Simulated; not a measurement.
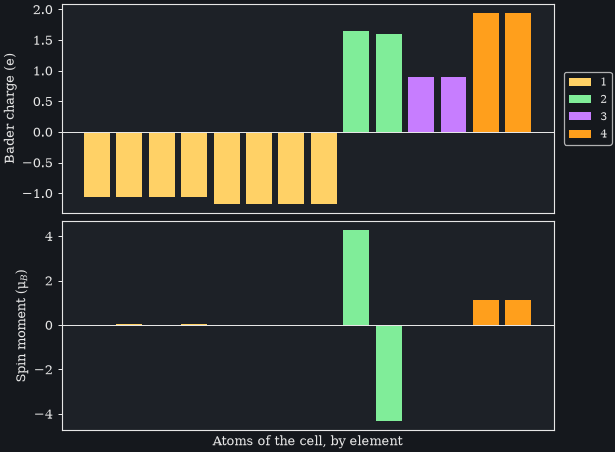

Bader charges of the atoms (positive: electrons lost), with their spin moments below.

Calculation on LiMnCrO₄, space group Imma (No. 74), 14 atoms in the cell, a structure borrowed from another compound.

Method: DFT with PBE, PAW plane waves, Ueff = 3.87 eV on Mn d, spin-polarised, 4×4×4 k mesh, 420 eV cutoff, Fermi-Dirac smearing of 0.1 eV.

> Which number is which element?

1 is O; 2 is Mn; 3 is Li; 4 is Cr. The Bader charges are Cr +1.94 e, Mn +1.62 e, Li +0.90 e and O from −1.17 to −1.05 e.

This magnetic state lies 9 meV an atom above the lowest one found. The structure was built from a prototype or by substitution, so it need not be a known phase. The atoms aren't at rest in this cell (largest force 2.0 eV/Å), so the relaxed material can differ.

Timing: the run behind this (14 atoms in its input) took 2.4 min on 2 threads (processor not recorded). The program was a development build.
